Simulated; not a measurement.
Single-point calculation of GeSe

The run: single-point calculation of GeSe (Fm-3m, 2 atoms in the cell). Method and program: DFT, r2SCAN with spin-orbit coupling, plane waves, PAW.

The structure was built on a prototype by a generator. The geometry comes from this level: r2SCAN (a point of a series of strains).

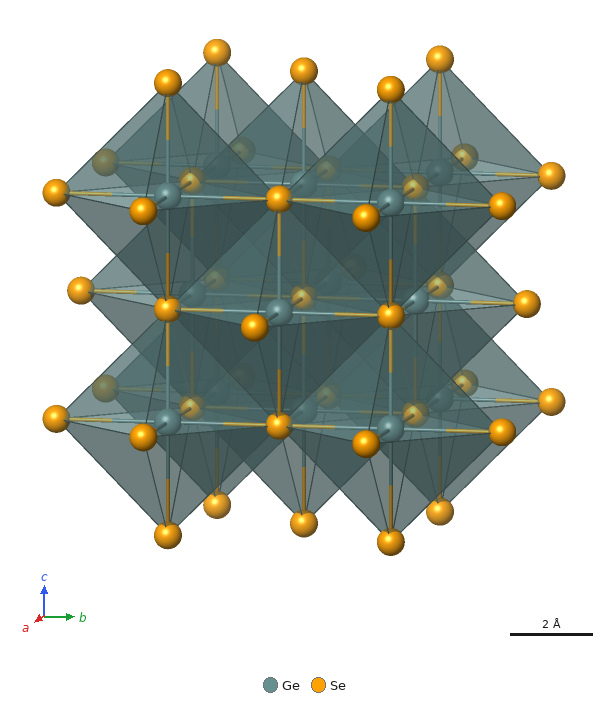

*The input geometry (polyhedral view of the cell 4 times as large as that of the calculation, set on its symmetry axes, seen slightly off an axis; polyhedra are completed across the faces of the cell). An atom can appear more than once, as a periodic image.*

**Input file**
```yaml
crystal:
  lattice:
    - [0.0, 2.8108905654, 2.8108905654]
    - [2.8108905654, 0.0, 2.8108905654]
    - [2.8108905654, 2.8108905654, 0.0]
  atoms:
    - { symbol: Ge, position: [0.0, 0.0, 0.0] }
    - { symbol: Se, position: [0.5, 0.5, 0.5] }
kpoints:
  mp_grid: { grid: [8, 8, 8] }
  band_path:
    path:
      - [0.0, 0.0, 0.0]
      - [0.5, 0.0, 0.5]
      - [0.625, 0.25, 0.625]
      - [0.375, 0.375, 0.75]
      - [0.5, 0.5, 0.5]
      - [0.5, 0.25, 0.75]
      - [-0.018229, -0.010986, 0.490723]
    npoints: 1
hamiltonian:
  xc: r2scan
scf:
  occupations: { method: fermi_dirac, width: 0.02 }
  n_extra_bands: 8
magnetization:
  noncollinear: true
  spin_orbit: true
output:
  forces: true
  stress: true
  eigenvalues: true
  write_density: true
  write_potential: true
  elf: true
  volumetric_format: npy
```

**Output**
```
scf.n_extra_bands = 8 over 30 filled bands (N_el = 30.0): the run solves 38 bands
Engine: dft, x86_64-unknown-linux-gnu
Pseudopotentials: kind: paw_fr
Pseudopotential: Ge, paw_fr, valence charge 14, recommended cutoff 500 eV (meta_gga), Ge.paw#standard-fr
Pseudopotential: Se, paw_fr, valence charge 16, recommended cutoff 500 eV (meta_gga), Se.paw#standard-fr
Functional definition: r2SCAN
  parameter k0 = 0.174
  parameter k1 = 0.065
  parameter a1 = 4.9479
  exchange = r2scan_x(k0 = k0, k1 = k1, a1 = a1)
  correlation = r2scan_c
non-collinear run that drives no moment, with spin-orbit: no starting moment large enough to seed its density (crystal.atoms[].spin), no starting occupations that ask for one, no magnetisation constraint and no magnetic field, so the semilocal B_xc is pinned to zero
Crystal: 2 atoms, lattice volume = 44.418 Å³
Basis set: ecut = 500 eV, 1139 PW (Γ), exchange–correlation on 120×120×120 points (64 copies of the dense FFT grid, shifted against one another)
Bands: 38, of which v1, the nominal top of the filled ones, is band 30 counted from 1 (29 counted from 0)
Symmetry: 48 space group operations + 48 with time reversal
Magnetic group: BNS 225.117 (UNI 1619), of the structure as read, at distance tolerance 3.5e-5 Å
k-points: 29 of 512
Projection manifold: j_resolved (fully-relativistic pseudo-atomic orbitals)
Non-local potential: Ge, projectors of the file, l = 0: 2, l = 1: 4, l = 2: 6, l = 3: 2
Non-local potential: Se, projectors of the file, l = 0: 2, l = 1: 4, l = 2: 6, l = 3: 2
PAW form: soft (Blöchl's): semilocal exchange-correlation on the pseudo side does not see the compensation charge
PAW frozen core: Ge, regenerated for the run's functional (the file was generated under x = pbe(κ = 0.804, μ = 0.2195149727645171), c = pbe(β = 0.06672455060314922))
PAW frozen core: Se, regenerated for the run's functional (the file was generated under x = pbe(κ = 0.804, μ = 0.2195149727645171), c = pbe(β = 0.06672455060314922))
PAW one-centre angular grid: Ge, 590 points (default); XC on 269 of its mesh's 2687 points in the sphere
PAW one-centre angular grid: Se, 590 points (default); XC on 265 of its mesh's 2701 points in the sphere
Initial density: superposition of atomic densities (chi_scale 0.1, normalization cell, long waves kept (reshape's long-wave potential 0.00 eV rms))
Initial wavefunctions: pseudopotential atomic-orbital guess
Functional: x = r2scan, c = r2scan; τ floored in thin density (d = 2e-4 eV/Å³)
iter 1 solved again at ethr=1.13e-3 eV; its pass at ethr=3.10e-3 eV (dr2=3.38e-1 eV) is discarded
SCF iter   1: F=—  HF=-9775.350566 eV  |F-HF|=—  |Δ(HF+E_count)|=         —  Δρ=2.94e-2  dr2=3.37e-1  dr2_τ=1.75e-4  dr2_m=0.00e0 (ungated)  ethr=1.13e-3  |M|=0.00e0 ∫|m|=0.00e0 μB  |m|>n=0.0e0 m-floor=0.0e0 τ_xc=0.0e0  β_m=0.30  ⟨swp⟩=1.1  Hψ=3281  notcnv=0
preconditioner: auto → none  [insulator: Δε(μ)=0.217 eV  Ē_g=10.568 eV  σ=0.020 eV  W_gap=0.99  n_scr=14 (ndim 8)  ℏωp=17.6 eV  f_vac=0.000  D(μ)=0.01/eV (n_scr^D=0)  ε∞_Penn≈3.8]
SCF iter   2: F=—  HF=-9775.288732 eV  |F-HF|=—  |Δ(HF+E_count)|=   6.18e-2  Δρ=1.69e-2  dr2=8.12e-2  dr2_τ=1.88e-4  dr2_m=0.00e0 (ungated)  ethr=1.12e-3  |M|=0.00e0 ∫|m|=0.00e0 μB  |m|>n=0.0e0 m-floor=0.0e0 τ_xc=0.0e0  β_m=0.40  ⟨swp⟩=3.0  Hψ=952  notcnv=0
SCF iter   3: F=—  HF=-9775.283122 eV  |F-HF|=—  |Δ(HF+E_count)|=   5.61e-3  Δρ=7.28e-3  dr2=1.51e-2  dr2_τ=8.16e-5  dr2_m=0.00e0 (ungated)  ethr=2.71e-4  |M|=0.00e0 ∫|m|=0.00e0 μB  |m|>n=0.0e0 m-floor=0.0e0 τ_xc=0.0e0  β_m=0.54  ⟨swp⟩=3.0  Hψ=989  notcnv=0  defer=30
SCF iter   4: F=—  HF=-9775.285281 eV  |F-HF|=—  |Δ(HF+E_count)|=   2.16e-3  Δρ=8.85e-4  dr2=3.83e-4  dr2_τ=5.34e-6  dr2_m=0.00e0 (ungated)  ethr=5.03e-5  |M|=0.00e0 ∫|m|=0.00e0 μB  |m|>n=0.0e0 m-floor=0.0e0 τ_xc=0.0e0  β_m=0.52  ⟨swp⟩=3.2  Hψ=1078  notcnv=0  defer=30
SCF iter   5: F=—  HF=-9775.285422 eV  |F-HF|=—  |Δ(HF+E_count)|=   1.41e-4  Δρ=3.78e-4  dr2=2.21e-5  dr2_τ=1.73e-7  dr2_m=0.00e0 (ungated)  ethr=1.28e-6  |M|=0.00e0 ∫|m|=0.00e0 μB  |m|>n=0.0e0 m-floor=0.0e0 τ_xc=0.0e0  β_m=0.71  ⟨swp⟩=3.0  Hψ=972  notcnv=0  defer=30
SCF iter   6: F=—  HF=-9775.285421 eV  |F-HF|=—  |Δ(HF+E_count)|=   1.30e-6  Δρ=4.11e-5  dr2=4.14e-7  dr2_τ=5.12e-9  dr2_m=0.00e0 (ungated)  ethr=7.36e-8  |M|=0.00e0 ∫|m|=0.00e0 μB  |m|>n=0.0e0 m-floor=0.0e0 τ_xc=0.0e0  β_m=0.68  ⟨swp⟩=2.0  Hψ=686  notcnv=0  defer=30
SCF iter   7: F=-9775.285420 eV  HF=-9775.285420 eV  |F-HF|=3.97e-8  |Δ(HF+E_count)|=   2.67e-7  Δρ=9.63e-6  dr2=3.86e-8  dr2_τ=4.42e-10  dr2_m=0.00e0 (ungated)  ethr=3.33e-10  |M|=0.00e0 ∫|m|=0.00e0 μB  |m|>n=0.0e0 m-floor=0.0e0 τ_xc=0.0e0  ⟨swp⟩=9.7  Hψ=4349  notcnv=0
SCF 1 converged in 7 iterations: F = -9775.285420 eV  dr2 = 3.86e-8
  greatest PAW one-centre occupation: 0.999 electrons in one spin orbital (limit 2), on the Se atom at site 1 (counted from 0), in its partial waves of l = 2
```

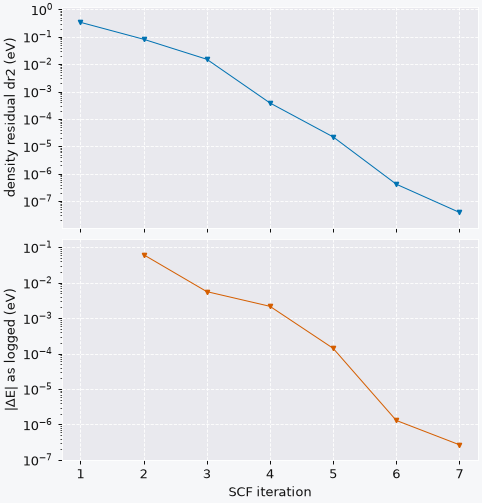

*Convergence of the self-consistent field: density residual dr2 and size of the energy change against the SCF iteration.*

The residual falls at every step.

```
NSCF: frozen V_eff on 7 k-points
SCF converged after 7 iterations
Magnetization: |M| = 0.0000 μB,  M = (+0.0000, +0.0000, +0.0000) μB
Absolute magnetization: 0.0000 μB (∫|m|)
  site 0: m = (+0.0000, +0.0000, +0.0000) μB, |m| = 0.0000 μB  (R = 1.16 Å)
  site 1: m = (+0.0000, +0.0000, +0.0000) μB, |m| = 0.0000 μB  (R = 1.16 Å)
Free energy (F): -9775.285420 eV
Harris-Foulkes:  -9775.285420 eV  (|F-HF|=3.97e-8)
Internal energy: -9775.285032 eV  (E = F + TS)
E sigma→0 (E₀):  -9775.285226 eV
Entropy (-TS):   -0.000388 eV (-0.194 meV/atom)
Fermi energy:    9.776247 eV
--- Per-component energies (eV) ---
  E_band       = -528.154758
  E_kinetic    = 227.170015
  E_local      = -4548.095680  (includes V_loc(G=0)·N_el)
  E_nonlocal   = -180.178567
  E_hartree    = 2122.469273
  E_xc         = -166.900321
  E_vxc        = -173.144994  (∫ρ·V_xc dr)
  E_paw        = -3947.621115  (= ΣΔE_a)
  E_vpaw       = -107.974059  (= ΣTr[D̂ρ^β])
  E_aug_tail   = -0.000192  (compensation charges beyond the density's cutoff)
  E_vtau       = 9.123982  (kinetic-family band-sum trace: ∫τ·v_τ [+ j·A + Jᵃ·Aᵃ] dr)
  E_ewald      = -3279.310100
  E_core_change = -2.818345  (= ΣΔE_core)
  E_smearing   = -0.000388  (= −TS)
  E_closure    = -0.000000  (closes the sum)
  Σ components = -9775.285420   (vs F -9775.285420, Δ=0.00e0)
--- Forces (eV/Å), atoms counted from 1 ---
  atom   1  Ge     0.00000000    -0.00000000     0.00000000
  atom   2  Se    -0.00000000     0.00000000    -0.00000000
  max |Σ_I F_I| component: 1.84e-30 eV/Å
--- Stress (GPa, compression-positive) ---
       -0.048949       0.000000       0.000000
        0.000000      -0.048949      -0.000000
        0.000000       0.000000      -0.048949
  P = ⅓ Tr σ = -0.0489 GPa (-0.489 kbar)
--- Band table (eV; the first three rows and the last of 29) ---
  k-point 0: bands = ["-39.9886", "-39.9886", "-39.9886", "-39.9886", "-39.0930", "-39.0930", "-39.0930", "-39.0930", "-39.0909", "-39.0909", "-16.7113", "-16.7113", "-16.7113", "-16.7113", "-16.1267", "-16.1267", "-16.1267", "-16.1267", "-16.1236", "-16.1236", "-6.0553", "-6.0553", "4.0094", "4.0094", "6.7132", "6.7132", "7.0985", "7.0985", "7.0985", "7.0985", "13.5430", "13.5430", "13.9361", "13.9361", "13.9361", "13.9361", "15.9543", "15.9543"]
  k-point 1: bands = ["-39.9886", "-39.9886", "-39.9885", "-39.9885", "-39.0930", "-39.0930", "-39.0930", "-39.0930", "-39.0908", "-39.0908", "-16.7114", "-16.7114", "-16.7110", "-16.7110", "-16.1271", "-16.1271", "-16.1264", "-16.1264", "-16.1231", "-16.1231", "-5.8939", "-5.8939", "3.1508", "3.1508", "6.8217", "6.8217", "7.1120", "7.1120", "7.6067", "7.6067", "12.7746", "12.7746", "13.0730", "13.0730", "13.1510", "13.1510", "15.9853", "15.9853"]
  k-point 2: bands = ["-39.9886", "-39.9886", "-39.9885", "-39.9885", "-39.0930", "-39.0930", "-39.0929", "-39.0929", "-39.0907", "-39.0907", "-16.7116", "-16.7116", "-16.7103", "-16.7103", "-16.1281", "-16.1281", "-16.1256", "-16.1256", "-16.1220", "-16.1220", "-5.4418", "-5.4418", "1.6055", "1.6055", "6.9104", "6.9104", "7.1752", "7.1752", "8.4440", "8.4440", "11.4766", "11.4766", "11.7054", "11.7054", "11.8411", "11.8411", "16.5452", "16.5452"]
  k-point 28: bands = ["-39.9884", "-39.9884", "-39.9884", "-39.9884", "-39.0929", "-39.0929", "-39.0928", "-39.0928", "-39.0906", "-39.0906", "-16.7114", "-16.7114", "-16.7100", "-16.7100", "-16.1298", "-16.1298", "-16.1258", "-16.1258", "-16.1193", "-16.1193", "-4.0634", "-4.0634", "0.8298", "0.8298", "3.7154", "3.7154", "3.8006", "3.8006", "8.4910", "8.4910", "10.7376", "10.7376", "15.3596", "15.3596", "15.4898", "15.4898", "17.1536", "17.1536"]
```

**File rho_z.tsv**
```
# z_ang	rho[e/angstrom^3]	m_x[e/angstrom^3]	m_y[e/angstrom^3]	m_z[e/angstrom^3]	m_norm[e/angstrom^3]
# format = dft-planar-average/11
# lattice	0.000000000	2.810890565	2.810890565
# lattice	2.810890565	0.000000000	2.810890565
# lattice	2.810890565	2.810890565	0.000000000
# sites	2
# site	32	0.000000000	0.000000000	0.000000000
# site	34	2.810890565	2.810890565	2.810890565
0.000000	1.390792e0	0.000000e0	0.000000e0	0.000000e0	0.000000e0
0.132507	1.250876e0	0.000000e0	0.000000e0	0.000000e0	0.000000e0
0.265013	9.315052e-1	0.000000e0	0.000000e0	0.000000e0	0.000000e0
0.397520	6.187889e-1	0.000000e0	0.000000e0	0.000000e0	0.000000e0
0.530027	4.133835e-1	0.000000e0	0.000000e0	0.000000e0	0.000000e0
0.662533	3.099119e-1	0.000000e0	0.000000e0	0.000000e0	0.000000e0
0.795040	2.680572e-1	0.000000e0	0.000000e0	0.000000e0	0.000000e0
0.927547	2.578324e-1	0.000000e0	0.000000e0	0.000000e0	0.000000e0
1.060053	2.690325e-1	0.000000e0	0.000000e0	0.000000e0	0.000000e0
1.192560	3.063039e-1	0.000000e0	0.000000e0	0.000000e0	0.000000e0
1.325067	3.846606e-1	0.000000e0	0.000000e0	0.000000e0	0.000000e0
1.457573	5.295160e-1	0.000000e0	0.000000e0	0.000000e0	0.000000e0
1.590080	7.628931e-1	0.000000e0	0.000000e0	0.000000e0	0.000000e0
1.722586	1.064925e0	0.000000e0	0.000000e0	0.000000e0	0.000000e0
1.855093	1.340553e0	0.000000e0	0.000000e0	0.000000e0	0.000000e0
1.987600	1.454655e0	0.000000e0	0.000000e0	0.000000e0	0.000000e0
2.120106	1.340553e0	0.000000e0	0.000000e0	0.000000e0	0.000000e0
2.252613	1.064925e0	0.000000e0	0.000000e0	0.000000e0	0.000000e0
2.385120	7.628931e-1	0.000000e0	0.000000e0	0.000000e0	0.000000e0
2.517626	5.295160e-1	0.000000e0	0.000000e0	0.000000e0	0.000000e0
2.650133	3.846606e-1	0.000000e0	0.000000e0	0.000000e0	0.000000e0
2.782640	3.063039e-1	0.000000e0	0.000000e0	0.000000e0	0.000000e0
2.915146	2.690325e-1	0.000000e0	0.000000e0	0.000000e0	0.000000e0
3.047653	2.578324e-1	0.000000e0	0.000000e0	0.000000e0	0.000000e0
3.180160	2.680572e-1	0.000000e0	0.000000e0	0.000000e0	0.000000e0
3.312666	3.099119e-1	0.000000e0	0.000000e0	0.000000e0	0.000000e0
3.445173	4.133835e-1	0.000000e0	0.000000e0	0.000000e0	0.000000e0
3.577680	6.187889e-1	0.000000e0	0.000000e0	0.000000e0	0.000000e0
3.710186	9.315052e-1	0.000000e0	0.000000e0	0.000000e0	0.000000e0
3.842693	1.250876e0	0.000000e0	0.000000e0	0.000000e0	0.000000e0
```

**File v_z.tsv**
```
# z_ang	v_es[eV]	v_tot[eV]	b_x[eV]	b_y[eV]	b_z[eV]
# format = dft-planar-average/11
# xc	r2scan
# density_cutoff_ev	2000
# datasets	Ge=:simpson_from_first_knot:soft:shift=0	Se=:simpson_from_first_knot:soft:shift=0
# lattice	0.000000000	2.810890565	2.810890565
# lattice	2.810890565	0.000000000	2.810890565
# lattice	2.810890565	2.810890565	0.000000000
# sites	2
# site	32	0.000000000	0.000000000	0.000000000
# site	34	2.810890565	2.810890565	2.810890565
0.000000	3.735717e0	-6.057198e0	0.000000e0	0.000000e0	0.000000e0
0.132507	3.859118e0	-5.987605e0	0.000000e0	0.000000e0	0.000000e0
0.265013	4.209477e0	-5.748007e0	0.000000e0	0.000000e0	0.000000e0
0.397520	4.732650e0	-5.329314e0	0.000000e0	0.000000e0	0.000000e0
0.530027	5.350559e0	-4.795385e0	0.000000e0	0.000000e0	0.000000e0
0.662533	5.980835e0	-4.237355e0	0.000000e0	0.000000e0	0.000000e0
0.795040	6.495959e0	-3.796349e0	0.000000e0	0.000000e0	0.000000e0
0.927547	6.774978e0	-3.581737e0	0.000000e0	0.000000e0	0.000000e0
1.060053	6.832406e0	-3.598717e0	0.000000e0	0.000000e0	0.000000e0
1.192560	6.768951e0	-3.778515e0	0.000000e0	0.000000e0	0.000000e0
1.325067	6.702300e0	-3.947847e0	0.000000e0	0.000000e0	0.000000e0
1.457573	6.699365e0	-4.012744e0	0.000000e0	0.000000e0	0.000000e0
1.590080	6.734316e0	-4.053102e0	0.000000e0	0.000000e0	0.000000e0
1.722586	6.771153e0	-4.110342e0	0.000000e0	0.000000e0	0.000000e0
1.855093	6.796776e0	-4.163334e0	0.000000e0	0.000000e0	0.000000e0
1.987600	6.805927e0	-4.186729e0	0.000000e0	0.000000e0	0.000000e0
2.120106	6.796776e0	-4.163334e0	0.000000e0	0.000000e0	0.000000e0
2.252613	6.771153e0	-4.110342e0	0.000000e0	0.000000e0	0.000000e0
2.385120	6.734316e0	-4.053102e0	0.000000e0	0.000000e0	0.000000e0
2.517626	6.699365e0	-4.012744e0	0.000000e0	0.000000e0	0.000000e0
2.650133	6.702300e0	-3.947847e0	0.000000e0	0.000000e0	0.000000e0
2.782640	6.768951e0	-3.778515e0	0.000000e0	0.000000e0	0.000000e0
2.915146	6.832406e0	-3.598717e0	0.000000e0	0.000000e0	0.000000e0
3.047653	6.774978e0	-3.581737e0	0.000000e0	0.000000e0	0.000000e0
3.180160	6.495959e0	-3.796349e0	0.000000e0	0.000000e0	0.000000e0
3.312666	5.980835e0	-4.237355e0	0.000000e0	0.000000e0	0.000000e0
3.445173	5.350559e0	-4.795385e0	0.000000e0	0.000000e0	0.000000e0
3.577680	4.732650e0	-5.329314e0	0.000000e0	0.000000e0	0.000000e0
3.710186	4.209477e0	-5.748007e0	0.000000e0	0.000000e0	0.000000e0
3.842693	3.859118e0	-5.987605e0	0.000000e0	0.000000e0	0.000000e0
```

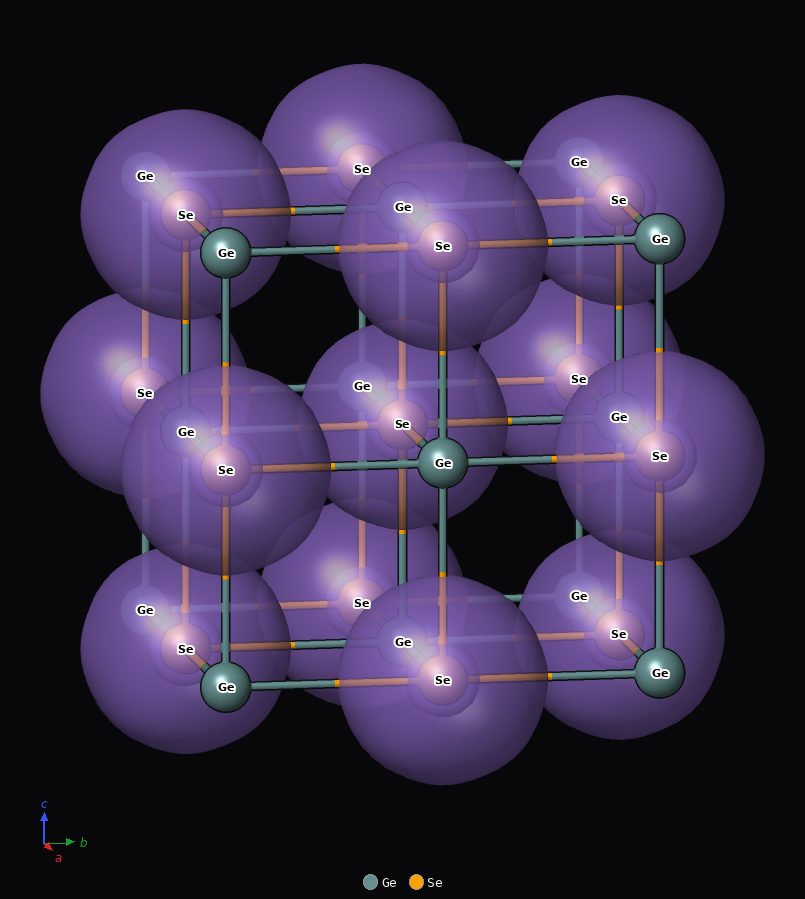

*Isosurface of the electron localisation function at 0.55 (purple), seen slightly off an axis. Only the valence region is drawn (cores and ρ < 0.01 e/Å³ removed). Sticks mark near contacts. The outline is the cell set on symmetry axes.*

Along the contacts the grid gives the following. Ge–Se (2.81 Å): the ELF is about 0.50 at the midpoint. The fields are those of the smooth PAW valence density.

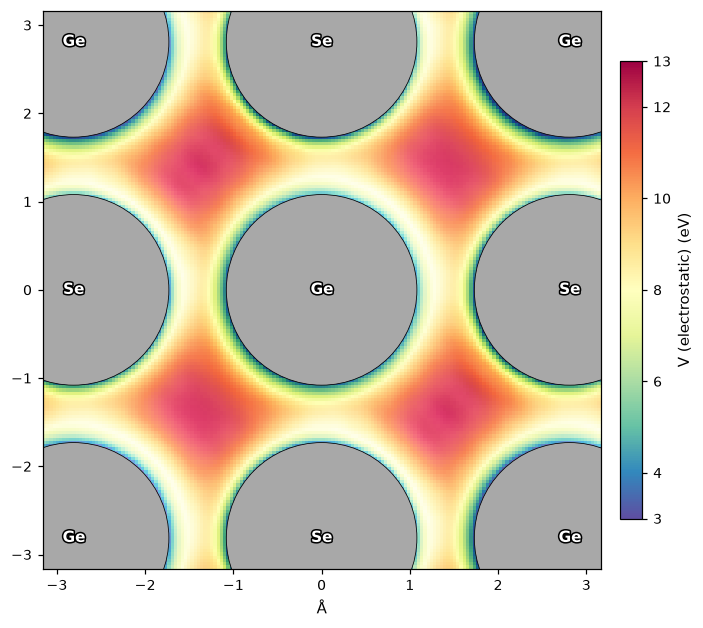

*Electrostatic potential energy of an electron on the (100) plane of the conventional cell. Grey discs, where drawn, cover atomic cores.*

Outside the cores the potential energy rises away from the atoms and is highest about 2.0 Å from the nearest atoms; outside the discs it spans about 9 eV, and its zero is arbitrary.

**Summary**

| quantity | value |
| --- | --- |
| outcome | converged |
| space group (tolerance 0.01 Å) | Fm-3m (225) |
| electrons treated | 30 |
| free energy | −9775.2854 eV |
| Fermi energy | 9.776 eV |
| band gap | 0.03 eV |
| net moment of the cell | 0.00 μB |
| integrated absolute moment | 0.00 μB |
| pressure | −0.05 GPa |
| largest force (length of the vector) | under 0.001 eV/Å |
| hardware | 1 × NVIDIA H100 80GB HBM3, 2 threads of AMD EPYC (Zen 3), 1656 GiB of memory available, shared host |
| wall time | 9.6 s (CPU time 8 s) |
| peak memory | 1.3 GiB |
